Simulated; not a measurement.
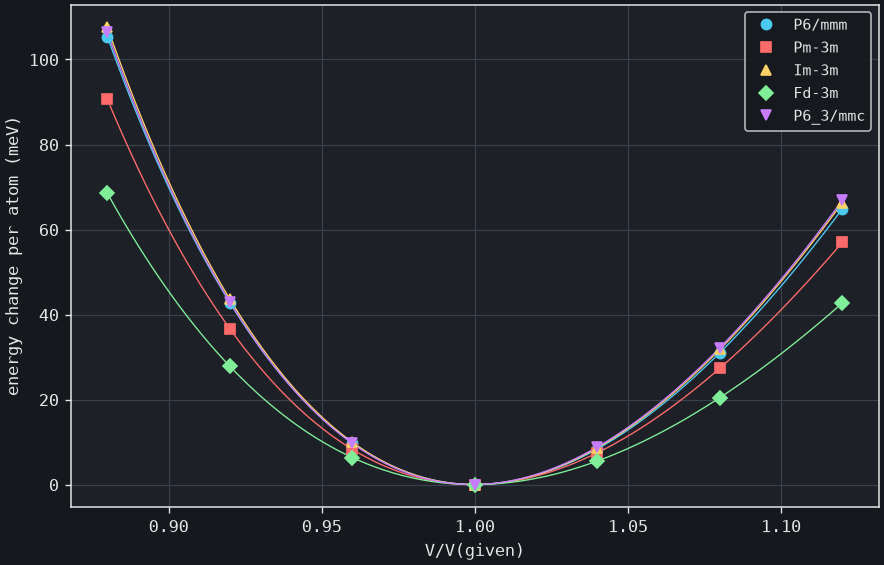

Caption: Energy change per atom against V/V(given), with one curve for each structure, for Cu. Each energy curve has its own zero, so the curves don't rank the structures.

Settings that differ: P6/mmm: k mesh 10×10×14; Pm-3m: k mesh 15×15×15; Im-3m: k mesh 17×17×17; Fd-3m: k mesh 12×12×12; P6_3/mmc: k mesh 16×16×9; V(given) differs: P6/mmm 11.64 Å³/atom, Pm-3m 13.30 Å³/atom, Im-3m 11.48 Å³/atom, Fd-3m 18.08 Å³/atom, P6_3/mmc 11.46 Å³/atom.

The fitted equilibrium volumes, smallest first, are P6_3/mmc 11.45, Im-3m 11.47, P6/mmm 11.64, Pm-3m 13.29, Fd-3m 18.07 Å³/atom. The fitted bulk moduli, smallest first, are Fd-3m 66, Pm-3m 119, P6/mmm 156, Im-3m 161, P6_3/mmc 161 GPa.

Computed with an electronic-structure code: plane-wave DFT, scalar-relativistic PAW made under PBE with cores redone for the functional, no dispersion; the given relaxed cell is scaled uniformly, energy at zero smearing counts from the unscaled cell, pressure at the given Fermi-Dirac smearing is positive in compression. Level: r2SCAN, no spin polarisation.

wave cutoff 500 eV; smearing width 0.1 eV.

Cost: 35 timed runs behind this (r2SCAN equation of state) needed 3.6 to 31 s of wall time each (median 12 s), on one thread of Intel Xeon Platinum 8259CL (Skylake/Cascade Lake). The hosts were shared, and the program was a development build.
